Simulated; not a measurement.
System: SrSi, space group Cmcm, 4 atoms in the cell, a structure borrowed from another compound.

```cif
data_structure
_symmetry_space_group_name_H-M 'P 1'
_symmetry_Int_Tables_number 1
_cell_length_a 4.8119
_cell_length_b 6.2127
_cell_length_c 3.9061
_cell_angle_alpha 90.000
_cell_angle_beta 90.000
_cell_angle_gamma 67.216
_cell_volume 107.66
loop_
_atom_site_label
_atom_site_type_symbol
_atom_site_fract_x
_atom_site_fract_y
_atom_site_fract_z
_atom_site_occupancy
Si1 Si 0.55800 0.88400 0.25000 1
Si2 Si 0.44200 0.11600 0.75000 1
Sr1 Sr 0.85800 0.28400 0.25000 1
Sr2 Sr 0.14200 0.71600 0.75000 1
```

DFT with PBE, PAW plane waves, no spin polarisation, 8×8×9 k mesh, 420 eV cutoff.

What does the calculation give for the electronic structure? The path is Γ–Y–C0–Σ0–Γ–Z–A0–E0–T–Y–Γ.

A metal: bands cross the Fermi level along this path. The last band that the electron count would fill rises to 0.48 eV above the Fermi level between Γ and Z, leaving holes there, and the next band dips to 0.36 eV below it between Γ and Z, holding electrons: an overlap of 0.84 eV. At Σ0 the nearest levels lie 1.08 eV below and 0.94 eV above the Fermi level.

The structure was built from a prototype or by substitution, so it need not be a known phase. The atoms aren't at rest in this cell (largest force 0.9 eV/Å), so the relaxed material can differ.

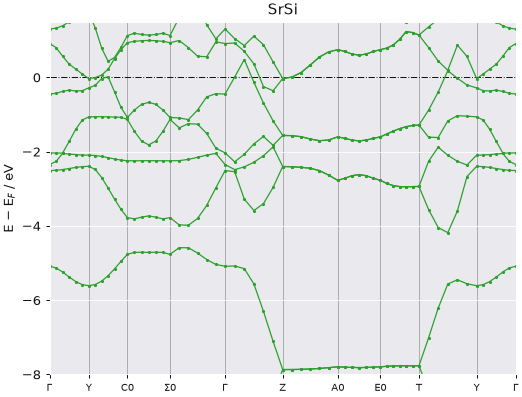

Band structure. Energies are counted from the Fermi level. The path runs straight from each named point to the next. The path has few k points, so lines between them are rough.

Timing: the run behind this (4 atoms in its input) needed 42 s of wall time on one thread (processor not recorded). The program was a development build.
